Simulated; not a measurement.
# SiC (Fm-3m): notebook

The runs below take SiC through single point, with PBE.

Everything below comes from runs of the program. Logs are shortened: lines on timing, memory, paths and dates and some standing lists are left out, and cuts for length are marked.

### 1 The structure

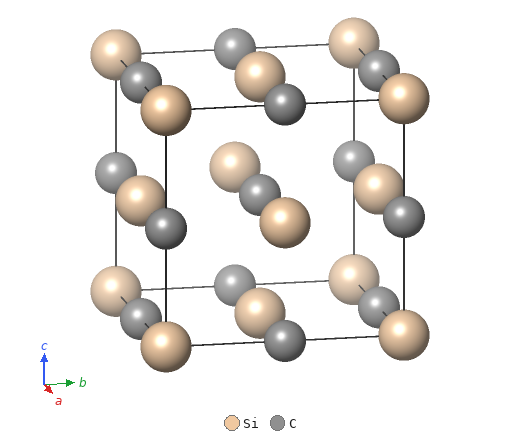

The structure, seen slightly off an axis (silicon light orange, carbon grey).

The cell was built by a generator and needn't be a form met in nature.

### 2 Single point, PBE

input.yaml reads:

```yaml
crystal:
  lattice:
    - [0.0, 2.41751191, 2.41751191]
    - [2.41751191, 0.0, 2.41751191]
    - [2.41751191, 2.41751191, 0.0]
  atoms:
    - { symbol: Si, position: [0.0, 0.0, 0.0] }
    - { symbol: C, position: [0.5, 0.5, 0.5] }
hamiltonian:
  xc: pbe
  pseudopotentials: { kind: paw }
kpoints:
  mp_grid: { grid: [10, 10, 10] }
scf:
  occupations: { method: gaussian, width: 0.018 }
output:
  forces: true
  stress: true
  eigenvalues: true
```

Potentials or basis: built-in PAW.

Started as:

```
dft run input.yaml --threads 2 --pin off --max-ram 5632MiB --backend cpu --events-out ev --progress --plain --runs-dir out
```

Standard output:

```text
Warning: RAYON_NUM_THREADS=2 ignored (pool sized by the plan → 2); use --threads N
Engine: dft, aarch64-unknown-linux-gnu
Pseudopotentials: kind: paw
Pseudopotential: Si, paw, valence charge 4, recommended cutoff 420 eV (normal), Si.paw
Pseudopotential: C, paw, valence charge 4, recommended cutoff 420 eV (normal), C.paw
Functional definition: PBE
  parameter kappa = 0.804
  parameter beta = 0.06672455060314922
  exchange = pbe_x(kappa = kappa, mu = beta*pi^2/3)
  correlation = pbe_c(beta = beta)
Crystal: 2 atoms, lattice volume = 28.258 Å³
Basis set: ecut = 420 eV, 537 PW (Γ), exchange–correlation on 48×48×48 points (8 copies of the dense FFT grid, shifted against one another)
Bands: 8, of which v1, the nominal top of the filled ones, is band 4 counted from 1 (3 counted from 0)
Symmetry: 48 space group operations
Space group: Fm-3m (ITA 225), of the structure as read, at distance tolerance 3.0e-5 Å
k-points: 47 of 1000
Non-local potential: Si, projectors of the file, l = 0: 2, l = 1: 2, l = 2: 2
Non-local potential: C, projectors of the file, l = 0: 2, l = 1: 2, l = 2: 1
PAW form: soft (Blöchl's): semilocal exchange-correlation on the pseudo side does not see the compensation charge
PAW one-centre angular grid: Si, 110 points (default); XC on 64 Gauss nodes
PAW one-centre angular grid: C, 110 points (default); XC on 64 Gauss nodes
Initial density: superposition of atomic densities (neutral atoms: chi_scale 0, normalization atom), corrected by the library's trained network
Initial wavefunctions: pseudopotential atomic-orbital guess
Functional: x = pbe(κ = 0.804, μ = 0.2195149727645171), c = pbe(β = 0.06672455060314922)
SCF iter   1: F=—  HF=-883.419673 eV  |F-HF|=—  |Δ(HF+E_count)|=         —  Δρ=2.00e-3  dr2=9.10e-4  ethr=1.77e-3  ⟨swp⟩=6.2  Hψ=2996  notcnv=0
preconditioner: auto → none  [insulator: Δε(μ)=0.067 eV  Ē_g=10.003 eV  σ=0.018 eV  W_gap=0.56  n_scr=0 (ndim 8)  ℏωp=19.8 eV  f_vac=0.000  D(μ)=2.00/eV (n_scr^D=14)  ε∞_Penn≈4.9]
SCF iter   2: F=—  HF=-883.419164 eV  |F-HF|=—  |Δ(HF+E_count)|=   5.09e-4  Δρ=1.00e-3  dr2=2.53e-4  ethr=1.14e-5  ⟨swp⟩=2.0  Hψ=954  notcnv=0  defer=5
SCF iter   3: F=—  HF=-883.419224 eV  |F-HF|=—  |Δ(HF+E_count)|=   6.08e-5  Δρ=2.18e-4  dr2=2.18e-5  ethr=3.17e-6  ⟨swp⟩=2.2  Hψ=517  notcnv=0  defer=5
SCF iter   4: F=—  HF=-883.419223 eV  |F-HF|=—  |Δ(HF+E_count)|=   1.69e-6  Δρ=8.90e-5  dr2=3.06e-6  ethr=2.73e-7  ⟨swp⟩=1.1  Hψ=378  notcnv=0  defer=5
iter 5 did not close the SCF: its close was put off for the readings that it lacked (scf_convergence_deferred on its scf_iter line)
SCF iter   5: F=-883.419222 eV  HF=-883.419222 eV  |F-HF|=9.03e-10  |Δ(HF+E_count)|=   6.13e-7  Δρ=3.57e-6  dr2=2.86e-9  ethr=3.83e-8  ⟨swp⟩=2.2  Hψ=493  notcnv=0  defer=5
SCF iter   6: F=-883.419222 eV  HF=-883.419222 eV  |F-HF|=1.20e-9  |Δ(HF+E_count)|=  7.35e-10  Δρ=2.07e-6  dr2=1.81e-9  ethr=3.57e-11  ⟨swp⟩=2.0  Hψ=1242  notcnv=0
SCF 1 converged in 6 iterations: F = -883.419222 eV  dr2 = 1.81e-9
SCF converged after 6 iterations
Free energy (F): -883.419222 eV
Harris-Foulkes:  -883.419222 eV  (|F-HF|=1.20e-9)
Internal energy: -883.418904 eV  (E = F + TS)
E sigma→0 (E₀):  -883.419063 eV
Entropy (-TS):   -0.000318 eV (-0.159 meV/atom)
Fermi energy:    6.471922 eV
--- Per-component energies (eV) ---
  E_band       = 11.416377
  E_kinetic    = 113.558759
  E_local      = -91.402169  (includes V_loc(G=0)·N_el)
  E_nonlocal   = 49.875807
  E_hartree    = 22.954821
  E_xc         = -98.454378
  E_vxc        = -100.040692  (∫ρ·V_xc dr)
  E_paw        = -609.550915  (= ΣΔE_a)
  E_vpaw       = -6.484762  (= ΣTr[D̂ρ^β])
  E_aug_tail   = 0.000009  (compensation charges beyond the density's cutoff)
  E_ewald      = -270.400838
  E_smearing   = -0.000318  (= −TS)
  E_closure    = 0.000000  (closes the sum)
  Σ components = -883.419222   (vs F -883.419222, Δ=0.00e0)
--- Forces (eV/Å), atoms counted from 1 ---
  atom   1  Si    -0.00000000     0.00000000     0.00000000
  atom   2  C      0.00000000    -0.00000000    -0.00000000
  max |Σ_I F_I| component: 3.60e-30 eV/Å
--- Stress (GPa, compression-positive) ---
      -38.393552      -0.000000      -0.000000
       -0.000000     -38.393552       0.000000
       -0.000000       0.000000     -38.393552
  P = ⅓ Tr σ = -38.3936 GPa (-383.936 kbar)
--- Band table (eV; the first three rows and the last of 47) ---
  k-point 0: bands = ["-6.6816", "6.5970", "6.5970", "6.5970", "6.7350", "14.0619", "14.0620", "14.0620"]
  k-point 1: bands = ["-6.5188", "4.9700", "6.5675", "6.5675", "8.0061", "13.3496", "13.3496", "13.4545"]
  k-point 2: bands = ["-6.0351", "3.0743", "6.5083", "6.5083", "8.8725", "12.1181", "12.1181", "12.5279"]
  k-point 46: bands = ["-2.4557", "0.7331", "1.6577", "2.5719", "8.0473", "11.5336", "13.6518", "14.8808"]
```

Run time: 0.44 s. Hardware: 2 threads of Arm Neoverse V2, shared host; peak memory 0.26 GiB.

What came out:

- Free energy: -883.4192 eV
- Pressure: -38.4 GPa
- Band gap on the k mesh: none (metal or under the smearing width)

Caveat: a pressure of tens of GPa on the cell as given is suspect, and the run, the potentials or the cell itself is likely at fault.

### 3 Single point, PBE

Changes to input.yaml since step 2:

```diff
@@ -14,3 +14,3 @@
 scf:
-  occupations: { method: gaussian, width: 0.018 }
+  occupations: { method: gaussian, width: 0.019 }
 output:
@@ -19 +19,5 @@
   eigenvalues: true
+  write_density: true
+  write_potential: true
+  elf: true
+  volumetric_format: npy
```

Potentials or basis: built-in PAW.

Started as:

```
dft run input.yaml --threads 2 --pin off --max-ram 5632MiB --backend cpu --events-out ev --progress --plain --runs-dir out
```

Wall time 0.53 s (2 threads of Arm Neoverse V2, shared host); peak memory 0.27 GiB.

Results (log left out):

| Property | Result |
| --- | --- |
| Free energy | -883.4192 eV |
| Pressure | -38.4 GPa |
| Band gap on the k mesh | none (metal or under the smearing width) |

Levels at points of the mesh, in eV from the Fermi level:
```
             k point  band 1  band 2  band 3  band 4  band 5  band 6  band 7  band 8
  (0.00, 0.00, 0.00)  -13.15    0.13    0.13    0.13    0.26    7.59    7.59    7.59
 (0.00, 0.00, -0.50)   -9.95   -8.07    0.02    0.02    3.06    3.54    3.54    4.54
(0.00, -0.50, -0.50)   -9.30   -5.61   -3.44   -2.37   -2.37    4.50    8.73    8.73
```

The maps below are laid out on the conventional cell.

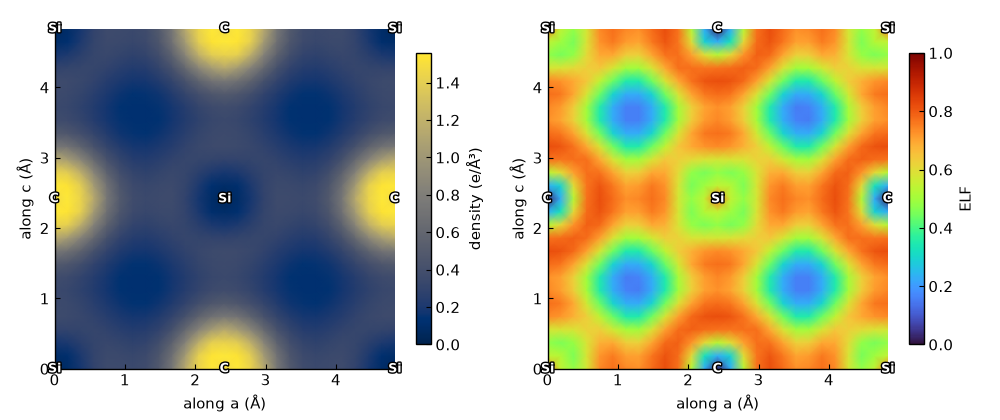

Density (left) and ELF (right) in the ac plane at y = 0.000 (fractional), which holds Si and C. Only atoms in the plane are labelled. Both are smooth pseudo-fields of the valence electrons: close to the nuclei they are not physical.

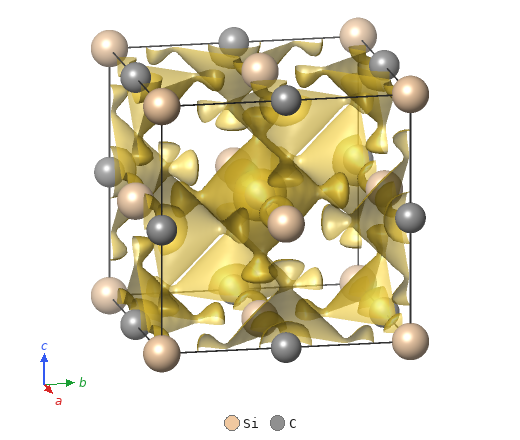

Surface of ELF = 0.71, just under the lower of the main maxima, in one cell; it is cut at the cell's faces.

Maxima of ELF: 0.82 in the shell around C, 0.7 Å from C; 0.77 on the Si–C line, 0.9 Å from Si.

Caveat: a pressure of tens of GPa on the cell as given is suspect, and the run, the potentials or the cell itself is likely at fault.

### 4 Single point, PBE

Changes to input.yaml since step 3:

```diff
@@ -14,3 +14,3 @@
 scf:
-  occupations: { method: gaussian, width: 0.019 }
+  occupations: { method: gaussian, width: 0.02 }
 output:
```

Started as:

```
dft run input.yaml --threads 2 --pin off --max-ram 5632MiB --backend cpu --events-out ev --progress --plain --runs-dir out
```

Run time: 0.54 s. Hardware: 2 threads of Arm Neoverse V2, shared host; peak memory 0.27 GiB.

It converged, with:

| Property | Result |
| --- | --- |
| Free energy | -883.4193 eV |
| Pressure | -38.4 GPa |
| Band gap on the k mesh | none (metal or under the smearing width) |

Levels at points of the mesh, in eV from the Fermi level:
```csv
k point,band 2,band 3,band 4,band 5,band 6,band 7
"(0.00, 0.00, 0.00)",0.13,0.13,0.13,0.26,7.59,7.59
"(0.00, 0.00, -0.50)",-8.07,0.02,0.02,3.06,3.54,3.54
"(0.00, -0.50, -0.50)",-5.61,-3.44,-2.37,-2.37,4.50,8.73
```

Axes a, b and c in the maps are those of the conventional cell.

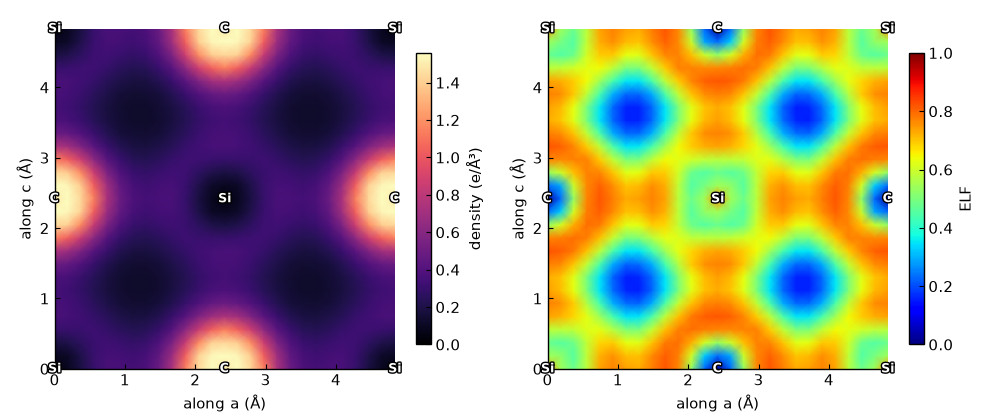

Density (left) and ELF (right) in the ac plane at y = 0.000 (fractional), which holds Si and C. Only atoms in the plane are labelled. Both are smooth pseudo-fields of the valence electrons: close to the nuclei they are not physical.

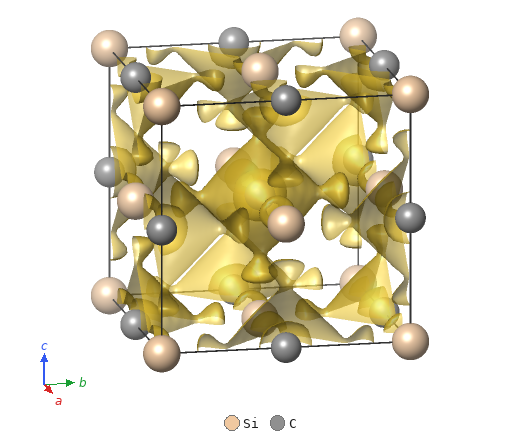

Surface of ELF = 0.71, just under the lower of the main maxima, in one cell; it is cut at the cell's faces.

ELF peaks at 0.82 in the shell around C, 0.7 Å from C; 0.77 on the Si–C line, 0.9 Å from Si.

Caveat: a pressure of tens of GPa on the cell as given is suspect, and the run, the potentials or the cell itself is likely at fault.

### 5 Single point, PBE

Changes to input.yaml since step 4:

```diff
@@ -14,3 +14,3 @@
 scf:
-  occupations: { method: gaussian, width: 0.02 }
+  occupations: { method: gaussian, width: 0.021 }
 output:
```

Started as:

```
dft run input.yaml --threads 2 --pin off --max-ram 5632MiB --backend cpu --events-out ev --progress --plain --runs-dir out
```

It took 0.54 s on 2 threads of Arm Neoverse V2, shared host; peak memory 0.27 GiB.

The run converged. Its results:

* Free energy: -883.4193 eV
* Pressure: -38.4 GPa
* Band gap on the k mesh: none (metal or under the smearing width)

Levels at points of the mesh, in eV from the Fermi level:
| k point | band 1 | band 2 | band 3 | band 4 | band 5 | band 6 | band 7 | band 8 |
| --- | --- | --- | --- | --- | --- | --- | --- | --- |
| (0.00, 0.00, 0.00) | -13.15 | 0.13 | 0.13 | 0.13 | 0.26 | 7.59 | 7.59 | 7.59 |
| (0.00, 0.00, -0.50) | -9.95 | -8.07 | 0.02 | 0.02 | 3.06 | 3.54 | 3.54 | 4.54 |
| (0.00, -0.50, -0.50) | -9.30 | -5.61 | -3.44 | -2.37 | -2.37 | 4.50 | 8.73 | 8.73 |

Axes a, b and c in the maps are those of the conventional cell.

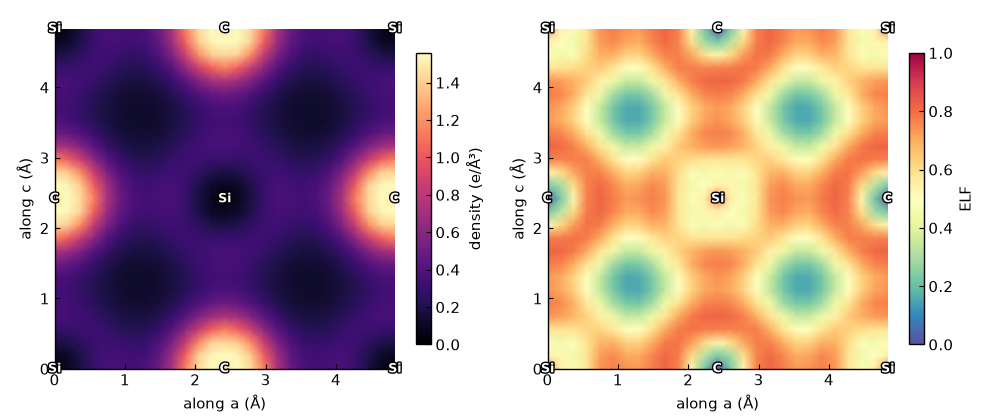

Density (left) and ELF (right) in the ac plane at y = 0.000 (fractional), which holds Si and C. Only atoms in the plane are labelled. Both are smooth pseudo-fields of the valence electrons: close to the nuclei they are not physical.

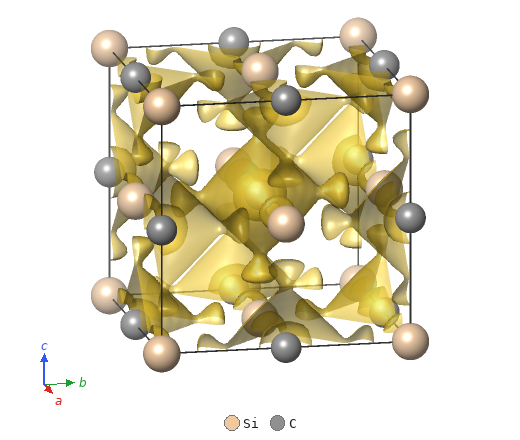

Surface of ELF = 0.71, just under the lower of the main maxima, in one cell; it is cut at the cell's faces.

The highest ELF values outside the cores: 0.82 in the shell around C, 0.7 Å from C; 0.77 on the Si–C line, 0.9 Å from Si.

Caveat: a pressure of tens of GPa on the cell as given is suspect, and the run, the potentials or the cell itself is likely at fault.

### 6 Overview

```tsv
smearing	gap on the mesh (eV)	pressure (GPa)
gaussian 0.018 eV	none	-38.4
gaussian 0.019 eV	none	-38.4
gaussian 0.02 eV	none	-38.4
gaussian 0.021 eV	none	-38.4
```

Alike in all rows: task single point; level PBE; potentials or basis built-in PAW; no spin polarisation; cell as given; k mesh 10 × 10 × 10; cutoff (eV) 420.

Every run on the cell as given and a fine mesh finds a metal.

Caveats: a pressure of tens of GPa on the cell as given is suspect, and the run, the potentials or the cell itself is likely at fault.

Absolute energies hang on the potentials; compare differences alone.
